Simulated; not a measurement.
**BP: one change and its effect**

System: BP (F-43m, 2 atoms in the cell).
Method of run 1: DFT, LDA, plane waves, PAW, no spin polarisation.

The structure was built on a prototype by a generator. The geometry comes from this level: PBE. Text and figures count atoms from 1; the logs count them from 0 in places.

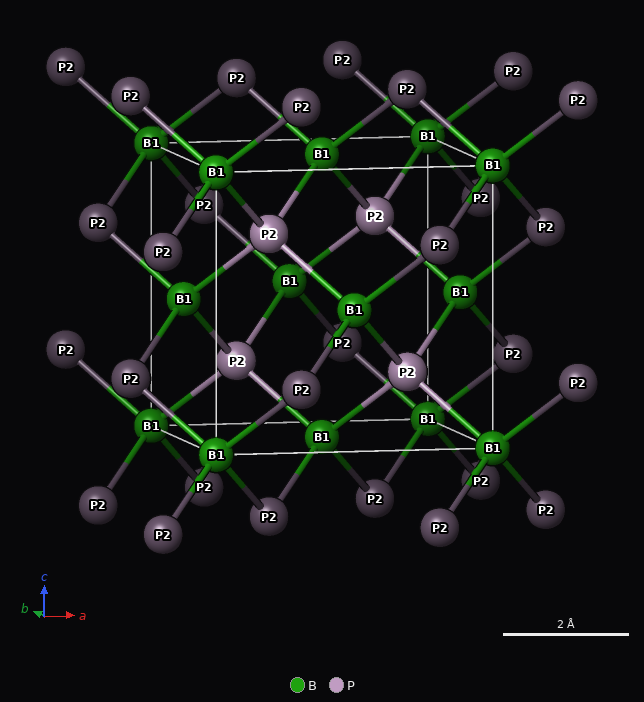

**Figure 1.** The structure as given in the input (ball-and-stick view of the cell 4 times as large as that of the calculation, set on its symmetry axes, seen slightly off an axis; neighbours outside the cell are drawn fainter; atoms are numbered from 1 in the order of the input).

### Input, run 1
```yaml
crystal:
  lattice:
    - [0.0, 2.2741914336, 2.2741914336]
    - [2.2741914336, 0.0, 2.2741914336]
    - [2.2741914336, 2.2741914336, 0.0]
  atoms:
    - { symbol: B, position: [0.0, 0.0, 0.0] }
    - { symbol: P, position: [0.25, 0.25, 0.25] }
kpoints:
  mp_grid: { grid: [8, 8, 8] }
hamiltonian:
  xc: lda
scf:
  occupations: { method: fermi_dirac, width: 0.02 }
relax:
  f_tol: 0.005
  cell: {}
```

Launched with:
```bash
dft run input.yaml --threads 4 --pin off --max-ram 7372MiB --backend cpu --events-out ev --progress --plain --runs-dir out
```

Hardware: 4 threads of Arm Neoverse V1, 24 GiB of memory available, shared host.

### Output, shortened to warnings, some set-up lines, iterations and results (run 1)
```
Basis set: ecut = 420 eV, 459 PW (Γ)
Symmetry: 24 space group operations
k-points: 29 of 512 (time reversal used)
Initial density: superposition of atomic densities (neutral atoms: chi_scale 0, normalization atom), corrected by the library's trained network
[...]
SCF iter   1: F=—  HF=-876.619028 eV  |F-HF|=—  |Δ(HF+E_count)|=         —  Δρ=5.26e-3  dr2=5.33e-3  ethr=1.77e-3  ⟨swp⟩=6.3  Hψ=2162  notcnv=0
SCF iter   2: F=—  HF=-876.618053 eV  |F-HF|=—  |Δ(HF+E_count)|=   9.75e-4  Δρ=2.35e-3  dr2=8.55e-4  ethr=6.66e-5  ⟨swp⟩=2.6  Hψ=637  notcnv=0
SCF iter   3: F=—  HF=-876.617853 eV  |F-HF|=—  |Δ(HF+E_count)|=   2.00e-4  Δρ=1.07e-3  dr2=1.28e-4  ethr=1.07e-5  ⟨swp⟩=2.8  Hψ=378  notcnv=0
SCF iter   4: F=—  HF=-876.617834 eV  |F-HF|=—  |Δ(HF+E_count)|=   1.86e-5  Δρ=3.23e-4  dr2=1.37e-5  ethr=1.60e-6  ⟨swp⟩=1.0  Hψ=232  notcnv=0
SCF iter   5: F=—  HF=-876.617833 eV  |F-HF|=—  |Δ(HF+E_count)|=   1.45e-6  Δρ=4.99e-5  dr2=4.61e-7  ethr=1.72e-7  ⟨swp⟩=1.2  Hψ=253  notcnv=0
[... 24 lines ...]
SCF iter   3: F=—  HF=-876.635718 eV  |F-HF|=—  |Δ(HF+E_count)|=   8.23e-8  Δρ=7.64e-6  dr2=6.31e-9  ethr=4.84e-10  ⟨swp⟩=2.0  Hψ=348  notcnv=0
SCF iter   4: F=—  HF=-876.635718 eV  |F-HF|=—  |Δ(HF+E_count)|=  5.50e-10  Δρ=1.06e-6  dr2=7.64e-11  ethr=7.89e-11  ⟨swp⟩=2.5  Hψ=343  notcnv=0
SCF iter   5: F=-876.635718 eV  HF=-876.635718 eV  |F-HF|=1.59e-12  |Δ(HF+E_count)|=  3.08e-11  Δρ=1.04e-7  dr2=2.71e-12  ethr=1.00e-12  ⟨swp⟩=5.9  Hψ=867  notcnv=0
SCF 5 converged in 5 iterations: F = -876.635718 eV  dr2 = 2.71e-12
relax step   5: F+E_penalty+E_count = -876.63571760 eV  Δ(F+E_penalty+E_count) = +7.468e-4 eV  max|allowed force component| = 1.110e-16 eV/Å  Δτ_max = 0.0000 Å  P = -0.043 …
basis re-selected at this cell: Δ(F+E_penalty+E_count) = +7.468e-4 eV, ΔP = -0.046 GPa vs the last step (what re-selecting the basis moved, of the pressure what is left beyond the Pulay correction that the steps carried, after the strain that the cell walked since its last selection, with what the …
SCF converged after 5 iterations
Free energy (F): -876.635718 eV
Harris-Foulkes:  -876.635718 eV  (|F-HF|=1.59e-12)
Internal energy: -876.635718 eV  (E = F + TS)
E sigma→0 (E₀):  -876.635718 eV
Fermi energy:    10.069864 eV
--- Per-component energies (eV) ---
  E_band       = 23.215952
  E_kinetic    = 123.633986
  E_local      = -67.935052  (includes V_loc(G=0)·N_el)
  E_nonlocal   = 47.110830
  E_hartree    = 16.591845
  E_xc         = -94.952672
  E_vxc        = -101.250882  (∫ρ·V_xc dr)
  E_paw        = -612.767947  (= ΣΔE_a)
  E_vpaw       = -11.526629  (= ΣTr[D̂ρ^β])
  E_aug_tail   = -0.000000  (compensation charges beyond the density's cutoff)
  E_ewald      = -288.479892
  E_core_change = 0.163186  (= ΣΔE_core)
  E_smearing   = -0.000000  (= −TS)
  E_closure    = 0.000000  (closes the sum)
  Σ components = -876.635718   (vs F -876.635718, Δ=0.00e0)
--- Forces (eV/Å), atoms counted from 1 ---
  atom   1  B      0.00000000    -0.00000000    -0.00000000
  atom   2  P     -0.00000000    -0.00000000    -0.00000000
  max |Σ_I F_I| component: 2.08e-16 eV/Å
--- Stress (GPa, compression-positive) ---
       -0.043351      -0.000000       0.000000
        0.000000      -0.043351       0.000000
       -0.000000       0.000000      -0.043351
  P = ⅓ Tr σ = -0.0434 GPa (-0.434 kbar)
--- Relaxed structure (4 steps of the walk, 4 accepted, 1 SCFs on fresh bases) ---
  F+E_penalty+E_count = -876.63571760 eV   max|allowed force component| = 1.110e-16 eV/Å   (the final SCF, on the basis selected at the relaxed cell)
  cell:  # Å, volume = 22.6447 Å³
    - [3.230908728779178e-34, 2.245495342511195, 2.245495342511195]
    - [2.245495342511195, 6.058642452922682e-33, 2.245495342511195]
    - [2.245495342511195, 2.245495342511195, 4.7354380273352946e-33]
  atoms:
    - { symbol: B, position: [-7.251269574396002e-34, 6.757265807770484e-34, 6.863123757761666e-34] }
    - { symbol: P, position: [0.25, 0.25, 0.25] }
```

Run 2 used a changed input.

### The two runs side by side

| quantity | run 1 | run 2 |
| --- | --- | --- |
| outcome | converged | converged |
| free energy per atom (eV) | −438.3179 | −458.3427 |
| pressure (GPa) | −0.04 | 0.00 |
| volume per atom (Å³) | 11.32 | 11.67 |
| largest force (eV/Å) | 0.000 | 0.000 |
| SCF iterations | 24 | 18 |
| irreducible k-points | 29 | 29 |
| wall time (shared host) | 1.2 s | 1.9 s |

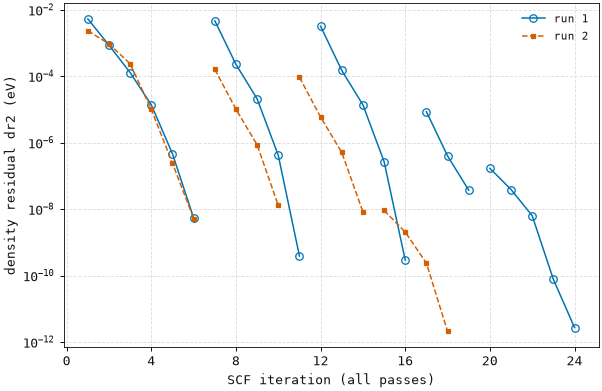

**Figure 2.** Convergence of the two runs: density residual dr2 against the SCF iteration. A break in a curve parts two SCF passes. Run 1 takes 24 iterations in all, and run 2 takes 18.

What was changed in the input?

The change (lines with − go, lines with + come):
```diff
-  xc: lda
+  xc: r2scan
```

The total energies belong to different methods, so their difference says nothing on which is more stable or more accurate. The volume per atom goes from 11.32 to 11.67 Å³. The functional changes from LDA to r2SCAN. The SCF takes 18 iterations over all geometry steps against 24. The default cutoff goes from 420 to 500 eV with the change.

### Output, shortened to warnings, some set-up lines, iterations and results (run 2)
```
Basis set: ecut = 500 eV, 609 PW (Γ), exchange–correlation on 96×96×96 points (64 copies of the dense FFT grid, shifted against one another)
Symmetry: 24 space group operations
k-points: 29 of 512 (time reversal used)
Initial density: superposition of atomic densities (neutral atoms: chi_scale 0, normalization atom), corrected by the library's trained network
[...]
SCF iter   1: F=—  HF=-916.649054 eV  |F-HF|=—  |Δ(HF+E_count)|=         —  Δρ=4.42e-3  dr2=2.33e-3  dr2_τ=1.28e-1  ethr=1.77e-3  ⟨swp⟩=6.3  Hψ=2191  notcnv=0
SCF iter   2: F=—  HF=-916.684482 eV  |F-HF|=—  |Δ(HF+E_count)|=   3.54e-2  Δρ=2.92e-3  dr2=9.38e-4  dr2_τ=3.97e-5  ethr=2.91e-5  ⟨swp⟩=3.0  Hψ=790  notcnv=0
SCF iter   3: F=—  HF=-916.684631 eV  |F-HF|=—  |Δ(HF+E_count)|=   1.49e-4  Δρ=9.26e-4  dr2=2.36e-4  dr2_τ=1.63e-5  ethr=1.17e-5  ⟨swp⟩=3.0  Hψ=463  notcnv=0
SCF iter   4: F=—  HF=-916.684567 eV  |F-HF|=—  |Δ(HF+E_count)|=   6.40e-5  Δρ=2.77e-4  dr2=1.00e-5  dr2_τ=6.53e-7  ethr=2.96e-6  ⟨swp⟩=2.2  Hψ=335  notcnv=0
SCF iter   5: F=—  HF=-916.684567 eV  |F-HF|=—  |Δ(HF+E_count)|=   6.42e-7  Δρ=4.75e-5  dr2=2.39e-7  dr2_τ=2.62e-8  ethr=1.25e-7  ⟨swp⟩=2.2  Hψ=344  notcnv=0
[... 16 lines ...]
SCF iter   2: F=—  HF=-916.685305 eV  |F-HF|=—  |Δ(HF+E_count)|=   1.28e-6  Δρ=4.63e-6  dr2=2.03e-9  dr2_τ=4.12e-10  ethr=1.14e-10  ⟨swp⟩=2.7  Hψ=395  notcnv=0
SCF iter   3: F=—  HF=-916.685305 eV  |F-HF|=—  |Δ(HF+E_count)|=   2.81e-9  Δρ=1.18e-6  dr2=2.35e-10  dr2_τ=1.79e-11  ethr=2.54e-11  ⟨swp⟩=2.1  Hψ=351  notcnv=0
SCF iter   4: F=-916.685305 eV  HF=-916.685305 eV  |F-HF|=2.96e-12  |Δ(HF+E_count)|=  8.89e-11  Δρ=1.31e-7  dr2=2.08e-12  dr2_τ=3.70e-13  ethr=1.00e-12  ⟨swp⟩=4.6  Hψ=1077  …
SCF 4 converged in 4 iterations: F = -916.685305 eV  dr2 = 2.08e-12
relax step   4: F+E_penalty+E_count = -916.68530504 eV  Δ(F+E_penalty+E_count) = +2.104e-5 eV  max|allowed force component| = 9.714e-17 eV/Å  Δτ_max = 0.0000 Å  P = +0.004 …
basis re-selected at this cell: Δ(F+E_penalty+E_count) = +2.104e-5 eV, ΔP = -0.001 GPa vs the last step (what re-selecting the basis moved, of the pressure what is left beyond the Pulay correction that the steps carried, after the strain that the cell walked since its last selection, with what the …
SCF converged after 4 iterations
Free energy (F): -916.685305 eV
Harris-Foulkes:  -916.685305 eV  (|F-HF|=2.96e-12)
Internal energy: -916.685305 eV  (E = F + TS)
E sigma→0 (E₀):  -916.685305 eV
Fermi energy:    9.963119 eV
--- Per-component energies (eV) ---
  E_band       = 19.157392
  E_kinetic    = 121.499409
  E_local      = -66.764827  (includes V_loc(G=0)·N_el)
  E_nonlocal   = 44.159377
  E_hartree    = 17.043007
  E_xc         = -91.102368
  E_vxc        = -108.135186  (∫ρ·V_xc dr)
  E_paw        = -655.832969  (= ΣΔE_a)
  E_vpaw       = -10.620866  (= ΣTr[D̂ρ^β])
  E_aug_tail   = -0.000001  (compensation charges beyond the density's cutoff)
  E_vtau       = 4.933477  (kinetic-family band-sum trace: ∫τ·v_τ [+ j·A + Jᵃ·Aᵃ] dr)
  E_ewald      = -285.577648
  E_core_change = -0.109284  (= ΣΔE_core)
  E_smearing   = -0.000000  (= −TS)
  E_closure    = 0.000000  (closes the sum)
  Σ components = -916.685305   (vs F -916.685305, Δ=0.00e0)
--- Forces (eV/Å), atoms counted from 1 ---
  atom   1  B      0.00000000    -0.00000000    -0.00000000
  atom   2  P     -0.00000000    -0.00000000    -0.00000000
  max |Σ_I F_I| component: 1.39e-16 eV/Å
--- Stress (GPa, compression-positive) ---
        0.003937       0.000000       0.000000
       -0.000000       0.003937       0.000000
        0.000000       0.000000       0.003937
  P = ⅓ Tr σ = 0.0039 GPa (0.039 kbar)
--- Relaxed structure (3 steps of the walk, 3 accepted, 1 SCFs on fresh bases) ---
  F+E_penalty+E_count = -916.68530504 eV   max|allowed force component| = 9.714e-17 eV/Å   (the final SCF, on the basis selected at the relaxed cell)
  cell:  # Å, volume = 23.3421 Å³
    - [5.09537203289559e-34, 2.268315672354879, 2.268315672354879]
    - [2.268315672354879, 2.904362058750486e-33, 2.268315672354879]
    - [2.268315672354879, 2.268315672354879, 2.7005471774346627e-33]
  atoms:
    - { symbol: B, position: [-5.945688191171418e-34, 5.27525450789393e-34, 4.887108691259594e-34] }
    - { symbol: P, position: [0.25, 0.25, 0.25] }
```
